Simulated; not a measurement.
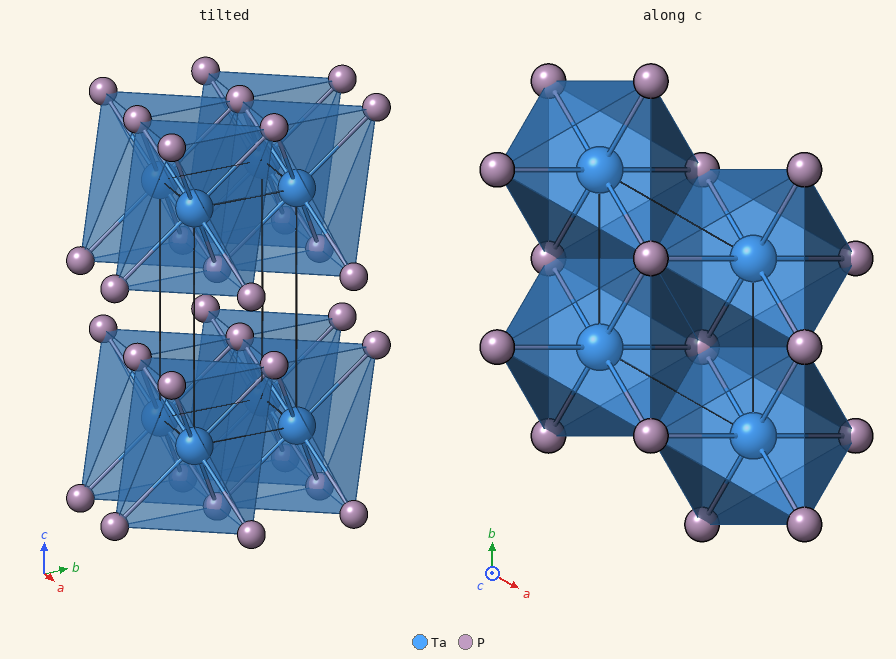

This polyhedral model is shown slightly off an axis and along the c axis. Thin lines show the conventional unit cell, with boundary atoms drawn in all their periodic places. Some atoms of the next cells are drawn as well.

TaP2, space group P-3m1 (No. 164), a = 3.181 Å, b = 3.181 Å, c = 5.432 Å, α = 90.00°, β = 90.00°, γ = 120.00°. The model was built from a structure type filled with these elements by a generator (whether the compound takes this form wasn't checked). Earlier steps of the study, as a rule a relaxation of our own, may have changed the cell and positions, so they can lie some per cent off the listed ones. It was run through an electronic-structure code as a DFT input.

This one geometry was computed with an electronic-structure code (DFT, plane waves, PAW) at four levels of theory: PBEsol, LDA, PBE with spin-orbit coupling and r2SCAN.

**Which level gives the highest pressure at this volume, and what does that say about its equilibrium volume?**

Highest: PBE with spin-orbit coupling (-0.1 GPa), which points to the largest equilibrium volume. Lowest, with the smallest volume: LDA (-7.9 GPa). Levels within 0.5 GPa of each other can't be told apart.

**How does the band gap change with the level of theory?**

All levels give a metal.

**Collect the results in a table.**

| level | cutoff (eV) | k-mesh of the run's cell | gap (eV) | pressure (GPa) |
| --- | --- | --- | --- | --- |
| PBEsol | 420 | 12×12×8 | metal | -5.2 |
| LDA | 420 | 12×12×8 | metal | -7.9 |
| PBE with spin-orbit coupling | 420 | 12×12×8 | metal | -0.1 |
| r2SCAN | 500 | 12×12×8 | metal | -1.2 |

Gaps are taken on the k-mesh, the band path or extra points of each run.

Wall-clock times with 3 atoms in the input: LDA single point, 3.3 s; PBEsol single point, 3.4 s; r2SCAN single point, 9.1 s; PBE single point with spin-orbit coupling, 27 s. They ran on 2 threads of Arm Neoverse V1. Launch command: `dft run input.yaml --threads 2 --pin off --max-ram 2662MiB --backend cpu --events-out ev --progress --plain --runs-dir out`. This isn't a like-for-like benchmark. The hosts were shared with other jobs. The program was a development build.
